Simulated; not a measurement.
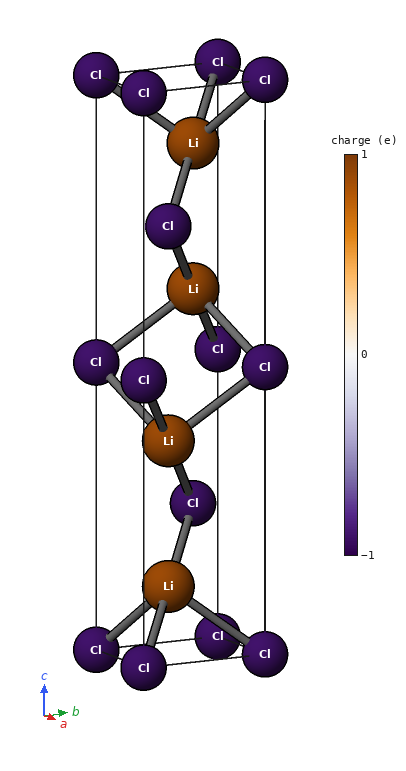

The structure above is drawn in ball-and-stick style and viewed slightly off an axis. The edges of the simulation cell are marked. The atoms of this LiCl cell are coloured by their Bader charge.

All computed values are from DFT PBE, scalar-relativistic, plane waves, PAW. Settings: plane-wave cutoff 420 eV, Brillouin-zone sampling on a 6×6×2 mesh, Gaussian smearing of 0.02 eV, no spin polarisation.

**What charges do the elements carry?**

Most positive: Li; most negative: Cl. Charges: about Li +0.9 e; Cl -0.9 e.

The structure was taken from a structure type filled with these elements by a generator (whether the compound takes this form wasn't checked). Earlier steps of the study may have refined or changed the cell and positions. It went into a calculation with the program.

Timing: the PBE single point behind this (8 atoms in its input) took 92 s of wall time on one thread of Intel Xeon Platinum 8259CL (Skylake/Cascade Lake), with a peak memory of 0.63 GiB. The host was shared, and the program was a development build.
